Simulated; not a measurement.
System: CsCl-type LiH, space group Pm-3m, 2 atoms in the cell, relaxed with r2SCAN; cubic a = 2.502 Å. Starting point: r2SCAN, built-in PAW set, no spin polarisation, no spin-orbit coupling, 6×6×6 k mesh, 500 eV cutoff, fixed occupations. Many-body step: G0W0 with empty bands 58, screening cutoff 140 eV and frequency treatment contour deformation.

In r2SCAN the smallest gap over these k points is 1.12 eV, with direct gaps of 4.91 eV at M, 7.49 eV at R and 7.95 eV at X.

What does G0W0 give?

Over the k points that were corrected, the smallest gap goes from 1.12 eV in r2SCAN (R to X) to 2.45 eV in G0W0 (R to X), a change of +1.33 eV (+119 %). Counted from the valence top, the lowest empty level moves by +1.35 eV at M, +0.92 eV at R and +1.33 eV at X; over the 8 points that were corrected the shifts run from +0.92 to +1.35 eV: a spread of 0.43 eV on a mean of 1.22 eV, so one scissor shift doesn't describe this level. Only two empty levels a point were corrected, so a higher one could drop under them. The top filled level also moves against the valence top, by −0.17 eV at (0.00, 0.17, −0.50). Down to 7.8 eV under the top, the filled levels keep their spacing within a few percent.

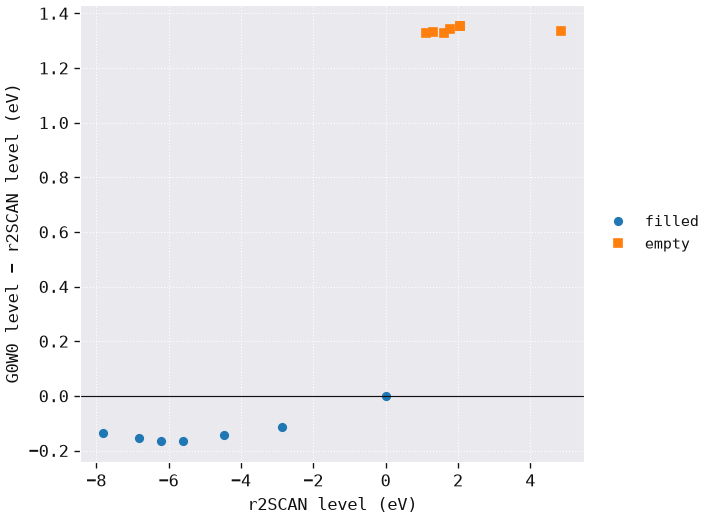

Change of each level from r2SCAN to G0W0 against its r2SCAN energy, both sets counted from their own valence top.

| k point | r2SCAN direct gap (eV) | G0W0 direct gap (eV) |
| --- | --- | --- |
| M | 4.91 | 6.38 |
| R | 7.49 | 8.40 |
| X | 7.95 | 9.43 |

The k mesh is thin for GW. The PAW data sets were made with another functional. The usual form of LiH is rocksalt. Bands, cutoffs and mesh are finite, so these values aren't at the basis limit.

The run behind this (2 atoms in its input) needed 4.5 s of wall time on 2 threads of Arm Neoverse V2, with a peak memory of 0.28 GiB. The command was `dft run input.yaml --threads 2 --pin off --max-ram 3686MiB --backend cpu --events-out ev --progress --plain --runs-dir out`. The host was shared, and the program was a development build.
